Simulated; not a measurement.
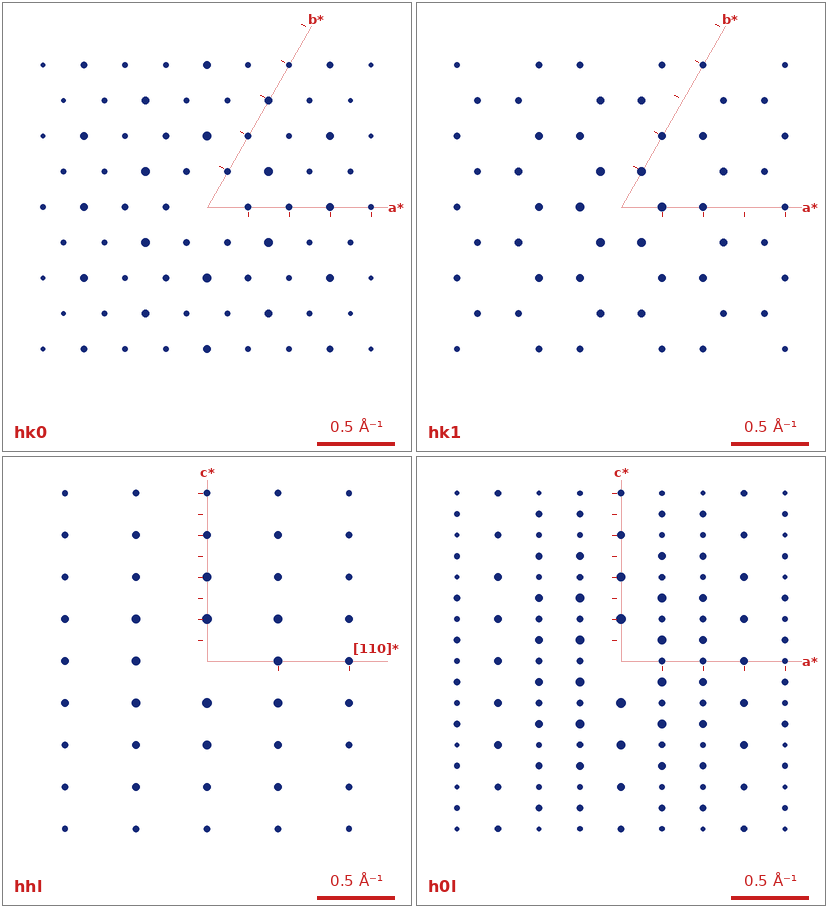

Four undistorted layers of reciprocal space, calculated for a single crystal (X-rays, kinematic |F|², B = 0.5 Å²). Tick marks count the reciprocal lattice steps of the conventional cell along each axis.

Question: What cell do the layers give?

Answer: a* = 0.269, b* = 0.269, c* = 0.138 Å⁻¹, γ* = 60°; the cell is hexagonal with a = 4.28 Å, c = 7.25 Å (hexagonal axes).

Question: Which reflection conditions do the layers show?

Answer: Reflections are present only under these conditions. hkl: no condition; hk0: no condition; h0l: no condition; hhl: l = 2n; 00l: l = 2n. The lattice is primitive (P). Further gaps, such as 3 0 1, 0 3 1, 3 0 3, come from atoms on special positions, not from the group's general conditions.

Question: Which space groups fit?

Answer: The intensities have Laue symmetry 6/mmm (the hk0 layer shows 6mm, hk1 shows 6mm). With these conditions the candidates are P6_3mc (No. 186), P-62c (No. 190), P6_3/mmc (No. 194). Diffraction geometry alone does not choose among them; the structure has P6_3/mmc. The compound is Sr. Structure: the geometry relaxed at fixed volume with the program, DFT HSE06, scalar-relativistic, plane waves, PAW; the starting structure was generated, so it need not be a known form of this composition.

The HSE06 fixed-volume relaxation behind this (2 atoms in its input) needed 26 s of wall time on 4 threads (processor not recorded). The program was a development build.
